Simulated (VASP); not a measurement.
# NiO: geometry relaxation (part 4 of 4)

The same run, continued: NiO (R-3m, 4 atoms in the cell); Kohn-Sham DFT of a periodic cell, PBE, VASP PAW PBE potentials, recommended, spin-polarised (VASP 6.6.1); cutoff 520 eV, 3×3×3 k-mesh, Gaussian smearing of 0.02 eV, collinear spins. The structure was built on a prototype by a generator; it need not be a known phase.

Geometry of the input (Å; fractional positions):
```
0.0000  1.6606  4.6616
-1.4381  -0.8303  4.6616
1.4381  -0.8303  4.6616
Ni 0.5000  -0.5000  0.5000
Ni 1.0000  -0.0000  1.0000
O  0.2500  0.2500  0.2500
O  0.7500  0.7500  0.7500
```

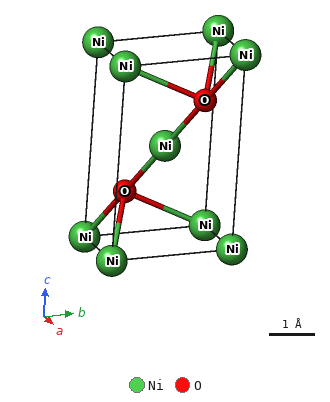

Figure 1. The structure as given in the input (ball-and-stick view of the reduced cell, seen slightly off an axis).

### POSCAR
```
NiO
1.0
    0.0000000000      1.6606214600      4.6616119200
   -1.4381403700     -0.8303107300      4.6616119200
    1.4381403700     -0.8303107300      4.6616119200
Ni O
2 2
Direct
    0.5000000000     -0.5000000000      0.5000000000
    1.0000000000      0.0000000000      1.0000000000
    0.2500000000      0.2500000000      0.2500000000
    0.7500000000      0.7500000000      0.7500000000
```

Run as:
```bash
cat potpaw_PBE.64/Ni/POTCAR potpaw_PBE.64/O/POTCAR > POTCAR
mpirun -np 1 vasp_std > vasp.out
```

### Results in brief

```json
{"quantity": "outcome", "value": "converged"}
{"quantity": "space group (tolerance 0.01 Å)", "value": "R-3m (166)"}
{"quantity": "electrons treated", "value": "32"}
{"quantity": "free energy", "value": "−23.4939 eV"}
{"quantity": "Fermi energy", "value": "7.240 eV"}
{"quantity": "gap on the k-point mesh", "value": "1.34 eV"}
{"quantity": "net moment of the cell", "value": "0.00 μB"}
{"quantity": "pressure", "value": "0.00 GPa"}
{"quantity": "final volume", "value": "36.70 Å³"}
{"quantity": "largest force (length of the vector) at the end", "value": "under 0.001 eV/Å"}
{"quantity": "final cell", "value": "a = 5.116 Å, b = 5.116 Å, c = 5.116 Å, α = 33.69°, β = 33.69°, γ = 33.69°"}
{"quantity": "hardware", "value": "1 thread of Intel Xeon (Granite Rapids), 176 GiB of memory available, shared host"}
{"quantity": "wall time", "value": "1.8 min"}
{"quantity": "peak memory", "value": "0.27 GiB"}
```

### Notes

Semilocal DFT without U tends to delocalise the d electrons of such compounds and to underestimate the gap. The k-point mesh may be coarse for a cell of this size, so the results may not be converged. The volume changed by more than 5 % on the plane waves of the start, so the result carries a basis error; a second relaxation from the end is advised.
